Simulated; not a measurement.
Geometry relaxation of CdTe (part 2 of 2)

Continued. System: CdTe (F-43m, 2 atoms in the cell). Method: DFT, PBE, PAW with the program's default frozen-core files, scalar-relativistic, no spin polarisation; cutoff 420 eV, 9×9×9 k-mesh, Fermi–Dirac smearing of 0.02 eV. The structure was built on a prototype by a generator; it need not be a known phase. It belongs to a series of runs on one base structure; here: bulk cell relaxed.

Geometry of the input (Å; fractional positions):
```
0.0000  3.1072  3.1072
3.1072  0.0000  3.1072
3.1072  3.1072  0.0000
Cd 0.0000  0.0000  0.0000
Te 0.2500  0.2500  0.2500
```

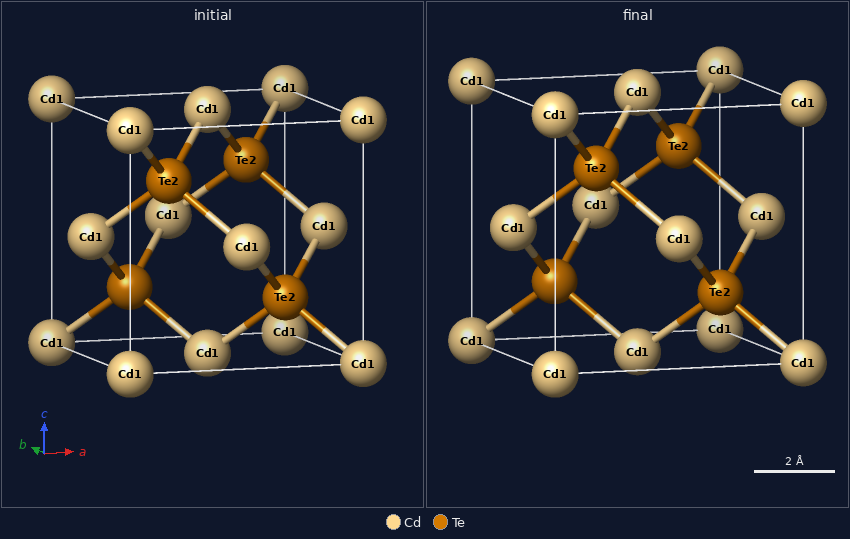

Figure 1. Before (left) and after (right) the relaxation, at one scale (ball-and-stick view of the cell 4 times as large as that of the calculation, set on its symmetry axes, seen slightly off an axis). After 3 geometry steps the energy has fallen by 168 meV per atom. All forces vanish by symmetry, so only the cell relaxes. The pressure goes from 10.41 to 0.04 GPa. No atom moves by more than 0.005 Å relative to the cell. Cell: a = b = c 6.214 → 6.616 Å (+6.5 %). Volume +20.7 %. Distances before and after: Cd1–Te2 2.691 → 2.865 Å. The space group stays F-43m (No. 216). A last SCF at the same geometry on a re-selected plane-wave basis shifts the energy by −1.1 meV per atom. (Atoms are counted from 1 in the order of the input.)

```
basis re-selected at this cell: Δ(F+E_penalty+E_count) = -2.235e-3 eV, ΔP = +0.006 GPa vs the last step (what re-selecting the basis moved, of the pressure what is left beyond the Pulay correction that the steps carried, after the strain that the cell walked since its last selection, with what the two solves' SCF thresholds leave and, on support functions, any second-order correction that the steps lacked; it is no measure of the basis error at this ecutwfc). The dense FFT grid was sized anew with the basis: this SCF ran on 32×32×32 points, the steps before it on 30×30×30, so part of this shift can come from that change (see relax.cell in the input reference). This SCF's stress stands 4.01e-2 GPa from its target on what of the cell is left free (relax.cell.stress_tol is 5.00e-2 GPa) and its largest allowed force component is 4.19e-17 eV/Å (relax.f_tol is 5.00e-3 eV/Å): within both
SCF converged after 7 iterations
Free energy (F): -15235.339210 eV
Harris-Foulkes:  -15235.339210 eV  (|F-HF|=1.82e-11)
Internal energy: -15235.339210 eV  (E = F + TS)
E sigma→0 (E₀):  -15235.339210 eV
Fermi energy:    6.922095 eV
--- Per-component energies (eV) ---
  E_band       = -814.706207
  E_kinetic    = 684.572045
  E_local      = -5553.185298  (includes V_loc(G=0)·N_el)
  E_nonlocal   = -276.748226
  E_hartree    = 2788.272164
  E_xc         = -300.472935
  E_vxc        = -325.005298  (∫ρ·V_xc dr)
  E_paw        = -8746.033404  (= ΣΔE_a)
  E_vpaw       = -920.883583  (= ΣTr[D̂ρ^β])
  E_aug_tail   = -0.000156  (compensation charges beyond the density's cutoff)
  E_ewald      = -3831.743400
  E_smearing   = -0.000000  (= −TS)
  E_closure    = -0.000000  (closes the sum)
  Σ components = -15235.339210   (vs F -15235.339210, Δ=0.00e0)
--- Forces (eV/Å), atoms counted from 1 ---
  atom   1  Cd     0.00000000    -0.00000000    -0.00000000
  atom   2  Te    -0.00000000     0.00000000     0.00000000
  max |Σ_I F_I| component: 6.42e-17 eV/Å
--- Stress (GPa, compression-positive) ---
        0.040112      -0.000000      -0.000000
        0.000000       0.040112       0.000000
       -0.000000       0.000000       0.040112
  P = ⅓ Tr σ = 0.0401 GPa (0.401 kbar)
--- Band table (eV; the first three rows and the last of 35) ---
  k-point 0: bands = ["-95.3632", "-56.4253", "-56.4253", "-56.4253", "-29.2767", "-29.2767", "-29.2767", "-29.2707", "-29.2707", "-4.2233", "-1.4680", "-1.4680", "-1.4680", "-1.2500", "-1.2500", "6.6162", "6.6162", "6.6162", "7.2050", "11.2696", "11.2696", "11.2696"]
  k-point 1: bands = ["-95.3632", "-56.4253", "-56.4253", "-56.4253", "-29.2767", "-29.2767", "-29.2767", "-29.2707", "-29.2707", "-4.1831", "-1.4606", "-1.4606", "-1.4346", "-1.2506", "-1.2506", "5.5946", "6.5196", "6.5196", "8.0062", "11.2072", "11.4268", "11.4268"]
  k-point 2: bands = ["-95.3632", "-56.4253", "-56.4253", "-56.4253", "-29.2767", "-29.2766", "-29.2766", "-29.2707", "-29.2707", "-4.0810", "-1.4430", "-1.4430", "-1.3272", "-1.2506", "-1.2506", "4.3453", "6.2987", "6.2987", "8.4760", "11.6376", "11.7264", "11.7264"]
  k-point 34: bands = ["-95.3631", "-56.4253", "-56.4253", "-56.4253", "-29.2767", "-29.2766", "-29.2763", "-29.2707", "-29.2705", "-3.7861", "-1.3692", "-1.3609", "-1.2755", "-1.2463", "-0.7834", "2.7424", "4.4685", "4.8618", "10.5159", "11.1832", "12.0887", "13.4087"]
--- Relaxed structure (4 steps of the walk, 4 accepted, 1 SCFs on fresh bases) ---
  F+E_penalty+E_count = -15235.33920982 eV   max|allowed force component| = 4.192e-17 eV/Å   (the final SCF, on the basis selected at the relaxed cell)
  cell:  # Å, volume = 72.3903 Å³
    - [2.5222091562833167e-33, 3.3078829572805213, 3.3078829572805213]
    - [3.3078829572805213, 4.9934645922376774e-33, 3.3078829572805213]
    - [3.3078829572805213, 3.3078829572805213, 6.7004142232577e-33]
  atoms:
    - { symbol: Cd, position: [-3.8480593416539437e-34, 9.168195075752683e-34, 8.186810814122821e-34] }
    - { symbol: Te, position: [0.25, 0.25, 0.25] }
```

## File rho_z.tsv
```
# z_ang	rho[e/angstrom^3]
# format = dft-planar-average/11
# lattice	0.000000000	3.307882957	3.307882957
# lattice	3.307882957	0.000000000	3.307882957
# lattice	3.307882957	3.307882957	0.000000000
# sites	2
# site	48	0.000000000	0.000000000	0.000000000
# site	52	1.653941479	1.653941479	1.653941479
0.000000	1.196370e0
0.146189	1.165131e0
0.292378	1.046778e0
0.438567	9.080550e-1
0.584757	8.136810e-1
0.730946	7.914055e-1
0.877135	8.240972e-1
1.023324	8.654712e-1
1.169513	8.674268e-1
1.315702	8.040103e-1
1.461892	6.800309e-1
1.608081	5.238922e-1
1.754270	3.721119e-1
1.900459	2.535252e-1
2.046648	1.781346e-1
2.192837	1.359512e-1
2.339026	1.097447e-1
2.485216	8.983521e-2
2.631405	7.468337e-2
2.777594	6.398191e-2
2.923783	5.722972e-2
3.069972	5.453598e-2
3.216161	5.641210e-2
3.362351	6.453087e-2
3.508540	8.259078e-2
3.654729	1.186050e-1
3.800918	1.871502e-1
3.947107	3.050967e-1
4.093296	4.806706e-1
4.239485	7.014868e-1
4.385675	9.297545e-1
4.531864	1.111353e0
```

## File v_z.tsv
```
# z_ang	v_es[eV]	v_tot[eV]
# format = dft-planar-average/11
# xc	pbe
# density_cutoff_ev	1680
# datasets	Cd=:simpson_from_first_knot:soft	Te=:simpson_from_first_knot:soft
# lattice	0.000000000	3.307882957	3.307882957
# lattice	3.307882957	0.000000000	3.307882957
# lattice	3.307882957	3.307882957	0.000000000
# sites	2
# site	48	0.000000000	0.000000000	0.000000000
# site	52	1.653941479	1.653941479	1.653941479
0.000000	2.837373e0	-7.707482e0
0.146189	2.109276e0	-8.710556e0
0.292378	1.762787e0	-9.214733e0
0.438567	1.956147e0	-9.095771e0
0.584757	2.698871e0	-8.348185e0
0.730946	3.878977e0	-7.072555e0
0.877135	5.278003e0	-5.481019e0
1.023324	6.591146e0	-3.894998e0
1.169513	7.503387e0	-2.665498e0
1.315702	7.823936e0	-2.002289e0
1.461892	7.623911e0	-1.827320e0
1.608081	7.200826e0	-1.821972e0
1.754270	6.859512e0	-1.673293e0
1.900459	6.818905e0	-1.185371e0
2.046648	7.184369e0	-2.976638e-1
2.192837	7.917958e0	9.155726e-1
2.339026	8.823117e0	2.261202e0
2.485216	9.610466e0	3.449449e0
2.631405	1.010515e1	4.287552e0
2.777594	1.036023e1	4.821400e0
2.923783	1.044920e1	5.076565e0
3.069972	1.038841e1	5.056000e0
3.216161	1.018724e1	4.840441e0
3.362351	9.821022e0	4.358209e0
3.508540	9.237935e0	3.439032e0
3.654729	8.469040e0	2.141946e0
3.800918	7.621675e0	6.575556e-1
3.947107	6.780295e0	-8.762215e-1
4.093296	5.978858e0	-2.370541e0
4.239485	5.210583e0	-3.803462e0
4.385675	4.462893e0	-5.159444e0
4.531864	3.681763e0	-6.457522e0
```

## Trajectory as extended XYZ (Å, eV, eV/Å), 5 frames, from step=1 to step=5
```
2
Lattice="0.0000 3.1072 3.1072 3.1072 0.0000 3.1072 3.1072 3.1072 0.0000" Properties=species:S:1:pos:R:3:forces:R:3 step=1 energy=-15235.00108 pressure_GPa=10.41
Cd    0.0000    0.0000    0.0000    0.0000   0.0000   0.0000
Te    1.5536    1.5536    1.5536    0.0000   0.0000   0.0000
2
Lattice="0.0000 3.2587 3.2587 3.2587 0.0000 3.2587 3.2587 3.2587 0.0000" Properties=species:S:1:pos:R:3:forces:R:3 step=2 energy=-15235.31991 pressure_GPa=1.82
Cd    0.0000    0.0000    0.0000    0.0000   0.0000   0.0000
Te    1.6294    1.6294    1.6294    0.0000   0.0000   0.0000
2
Lattice="0.0000 3.2948 3.2948 3.2948 0.0000 3.2948 3.2948 3.2948 0.0000" Properties=species:S:1:pos:R:3:forces:R:3 step=3 energy=-15235.33580 pressure_GPa=0.47
Cd    0.0000    0.0000    0.0000    0.0000   0.0000   0.0000
Te    1.6474    1.6474    1.6474    0.0000   0.0000   0.0000
2
Lattice="0.0000 3.3079 3.3079 3.3079 0.0000 3.3079 3.3079 3.3079 0.0000" Properties=species:S:1:pos:R:3:forces:R:3 step=4 energy=-15235.33698 pressure_GPa=0.03
Cd    0.0000    0.0000    0.0000    0.0000   0.0000   0.0000
Te    1.6539    1.6539    1.6539    0.0000   0.0000   0.0000
2
Lattice="0.0000 3.3079 3.3079 3.3079 0.0000 3.3079 3.3079 3.3079 0.0000" Properties=species:S:1:pos:R:3:forces:R:3 step=5 energy=-15235.33921 pressure_GPa=0.04
Cd    0.0000    0.0000    0.0000    0.0000   0.0000   0.0000
Te    1.6539    1.6539    1.6539    0.0000   0.0000   0.0000
```

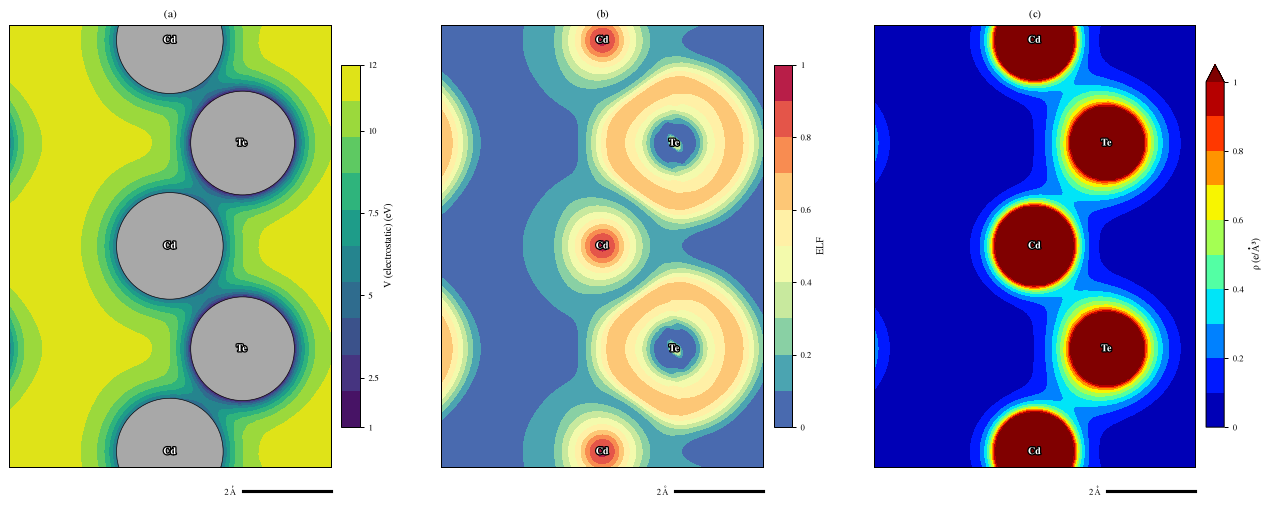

Figure 2. (a) electrostatic potential energy of an electron; (b) electron localisation function; (c) valence charge density (pseudo) on the (011) plane of the conventional cell. Grey discs, where drawn, cover atomic cores. Cd–Te (2.86 Å): the density is about 0.32 e/Å³ at the midpoint; the ELF peaks at about 0.70 in the valence shell of Te, 1.2 Å from its nucleus, and drops to about 0.15 between the two atoms. Away from the nuclei the density in this plane falls to 0.006 e/Å³ at its lowest. The strong features right at Cd lie inside the PAW spheres (semicore, d or f shells) and say nothing about bonding. Outside the cores the potential energy rises away from the atoms and is highest about 2.9 Å from the nearest atoms; outside the discs it spans about 10 eV, and its zero is arbitrary. The plotted fields are those of the smooth pseudo-waves, so they aren't physical inside the PAW spheres.

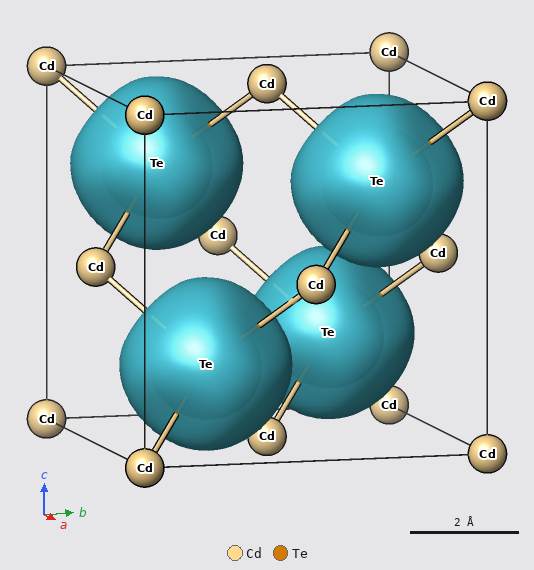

Figure 3. Isosurface of the electron localisation function at 0.55 (cyan), seen slightly off an axis. Core shells and regions of very low density are left out. Sticks mark near contacts. The outline is the cell set on symmetry axes. Profiles from the grid: Cd–Te (2.86 Å): the ELF peaks at about 0.70 in the valence shell of Te, 1.2 Å from its nucleus, and drops to about 0.15 between the two atoms.

## Key numbers

```json
{"quantity": "outcome", "value": "converged"}
{"quantity": "space group (tolerance 0.01 Å)", "value": "F-43m (216)"}
{"quantity": "electrons treated", "value": "36"}
{"quantity": "free energy", "value": "−15235.3392 eV"}
{"quantity": "Fermi energy", "value": "6.922 eV"}
{"quantity": "pressure", "value": "0.04 GPa"}
{"quantity": "final volume", "value": "72.39 Å³"}
{"quantity": "largest force (length of the vector) at the end", "value": "under 0.001 eV/Å"}
{"quantity": "final cell", "value": "a = 4.678 Å, b = 4.678 Å, c = 4.678 Å, α = 60.00°, β = 60.00°, γ = 60.00°"}
{"quantity": "wall time", "value": "19 s"}
{"quantity": "peak memory", "value": "0.44 GiB"}
```

Hardware: one thread of AMD EPYC 7R43 (Zen 3). The host was shared, and the program was a development build.
